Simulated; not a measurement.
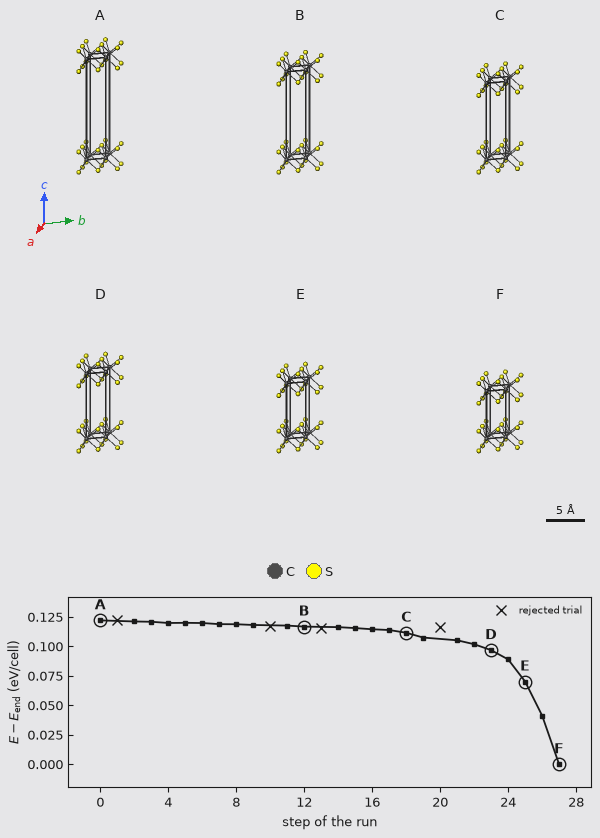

Frames of a relaxation of a crystal of CS2 (a generated structure, set up in P-6m2), marked on the history of the run. The picture is a ball-and-stick view of the cell of the calculation, seen slightly off an axis.

Theory: DFT PBE+D3(BJ), scalar-relativistic, plane waves, PAW. Settings: plane-wave cutoff 420 eV; k-point mesh 18 × 18 × 4; occupations gaussian; smearing width 0.1 eV; no spin polarisation; cell and atoms relaxed; force threshold 0.01 eV/Å; at most 80 steps.

**Describe the path.**

The run was cut off at its time limit before the relaxation converged, so the last structure is only a point on the way. The largest moves relative to the cell, 0.70 Å, are those of S atoms. C stays in place. The volume changes by −53.0 %, with a = b 2.764 → 2.755 Å (−0.4 %), c 13.967 → 6.617 Å (−52.6 %). Some distances before and after: C–S 2.127 → 2.098 Å. The space group stays P-6m2 (No. 187). After 23 accepted moves (27 points after the start) the energy has fallen by 0.122 eV per cell of the calculation. The largest force component goes from 0.13 to 0.75 eV/Å. Pressure: −0.06 GPa at the start and 2.28 GPa at the end. The line search rejected the trial steps at points 1, 10, 13, 20 of the run, counted from 0. From step 0 to 12: S atoms move most (0.17 Å), volume −12.3 %, energy −5.3 meV per cell of the calculation. From step 12 to 18: S atoms move most (0.18 Å), volume −13.1 %, energy −5.2 meV per cell of the calculation. From step 18 to 23: S atoms move most (0.21 Å), volume −14.6 %, energy −14.8 meV per cell of the calculation. From step 23 to 25: S atoms move most (0.19 Å), volume −16.3 %, energy −26.6 meV per cell of the calculation. From step 25 to 27: S atoms move most (0.18 Å), volume −13.7 %, energy −70.2 meV per cell of the calculation.

```csv
step,"E − E(0), meV/atom","largest force component, eV/Å","pressure, GPa","volume, Å³/atom",note
0,0.00,0.1348,-0.06,30.813,
1,0.14,0.1284,-0.07,31.020,rejected
2,-0.31,0.0065,-0.05,30.884,
3,-0.39,0.0036,-0.03,30.692,
4,-0.74,0.0473,0.12,29.692,
5,-0.69,0.0114,0.06,29.914,
6,-0.75,0.0097,0.06,29.762,
7,-1.06,0.0348,0.07,28.854,
8,-1.09,0.0086,0.00,28.821,
9,-1.30,0.0174,0.00,28.238,
10,-1.66,0.0946,0.12,26.973,rejected
11,-1.47,0.0017,-0.01,27.787,
12,-1.76,0.0257,0.04,27.030,
13,-2.06,0.1211,0.17,25.912,rejected
14,-1.91,0.0200,0.01,26.688,
15,-2.18,0.0248,0.03,26.107,
16,-2.51,0.0894,0.14,25.266,
17,-2.73,0.0609,0.14,24.995,
18,-3.50,0.1570,0.33,23.497,
19,-4.86,0.1719,0.09,22.165,
20,-1.95,0.4307,-1.46,22.076,rejected
21,-5.63,0.0084,-0.19,21.928,
22,-6.74,0.0464,-0.15,21.184,
23,-8.43,0.2095,0.09,20.065,
24,-11.04,0.4627,0.84,18.489,
25,-17.31,0.5821,2.06,16.785,
26,-26.93,0.0744,2.28,15.563,
27,-40.72,0.7504,2.28,14.492,
```

Timing: the PBE+D3(BJ) cell relaxation behind this (3 atoms in its input) was stopped at its time limit after 8.4 min of wall time on one thread of Arm Neoverse V1, with a peak memory of 0.49 GiB. Launch command: `dft run input.yaml --threads 1 --pin off --max-ram 2560MiB --backend cpu --events-out ev --progress --plain --runs-dir out`. The host was shared with other jobs. The program was a development build.
